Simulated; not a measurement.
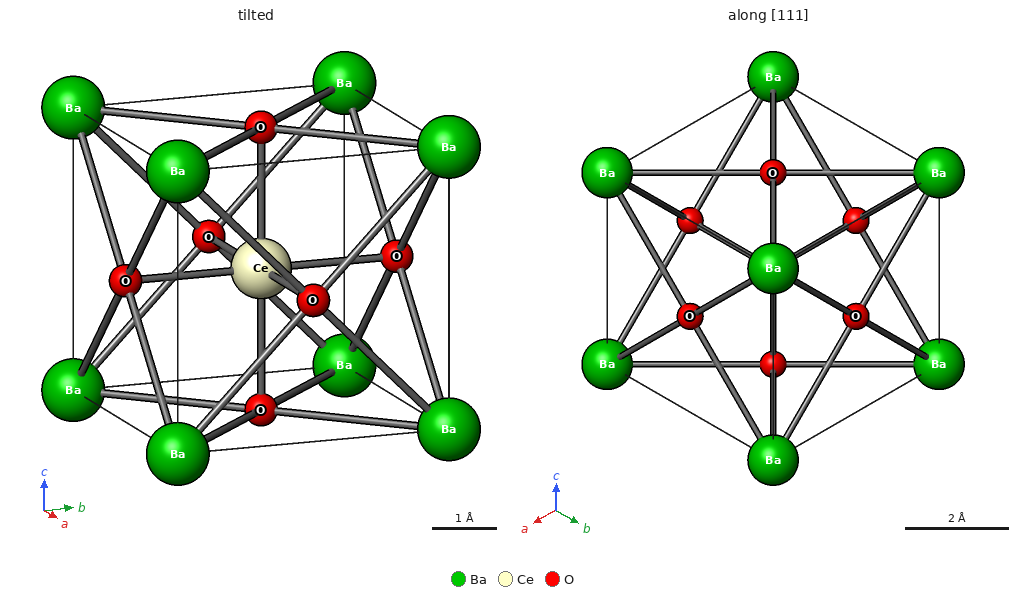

We look at a ball-and-stick model of the crystal slightly off an axis and along [111]. The conventional unit cell is outlined; an atom on or near a face, edge or corner is repeated at each equivalent position.

Notes on the structure:

- The material is BaCeO₃.
- Space group Pm-3m (No. 221), lattice primitive cubic.
- The prototype is cubic perovskite.
- One cell contains 1 Ba, 1 Ce, 3 O, 5 atoms in all.
- Each Ba atom is coordinated by twelve O in a cuboctahedral arrangement at about 3.2 Å. Around each Ce lie six O in an octahedral arrangement at about 2.3 Å. O bonds to four Ba and two Ce in a distorted octahedral arrangement (about 3.2 Å to Ba, 2.3 Å to Ce).
- The bonds build a three-dimensional framework.

Provenance: a structure type known for this compound. The cell was then strained or its atoms displaced on purpose. It went into a calculation with the program.

At this level of theory the cell isn't at rest (stretched, at -6 GPa), so its distances can differ from those at equilibrium, the more so the softer the solid.

The PBE single point with spin-orbit coupling behind this (5 atoms in its input) took 12 s (wall time) on 4 threads of Intel Xeon Platinum 8175M (Skylake/Cascade Lake), with a peak memory of 0.9 GiB. The host was shared with other jobs. The program was a development build.
